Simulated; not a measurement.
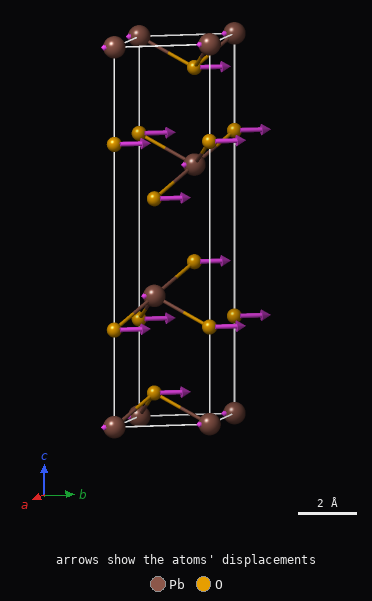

The lowest optical mode of crystalline PbO2 (a generated structure), space group R-3m (No. 166), at the zone centre. The pink arrows give the relative displacements of the atoms. A ball-and-stick model of the conventional cell (3 times the calculation's cell), seen slightly off an axis. Lengths and directions refer to the drawn axes.

These are results of DFT PBE, scalar-relativistic, plane waves, PAW, not measurements. Set-up: plane-wave cutoff 420 eV; k-point mesh 12 × 12 × 12; occupations gaussian; smearing width 0.01 eV; no spin polarisation.

Frequencies are those without the non-analytic (LO–TO) term.

> Is this crystal at a minimum with respect to the drawn distortion?

Yes: this softest mode has a real frequency, and so have all others here. That speaks for this wave vector alone: the rest of the zone isn't judged here. This is the E_u mode (doubly degenerate; one member of the set is drawn) at 305 cm⁻¹, the lowest optical level, infrared-active by symmetry. The O sublattice moves against the Pb sublattice, along b; it stretches short O–Pb bonds (2.24 Å); the kinetic energy is shared as O 87 %, Pb 13 %.

The PBE phonon run behind this took 2.9 min of wall time on one thread of Arm Neoverse V2, with a peak memory of 1.3 GiB. Launch command: `dft run input.yaml --threads 1 --pin off --max-ram 2048MiB --backend cpu --events-out ev --progress --plain --runs-dir out`. The host was shared with other jobs. The program was a development build.
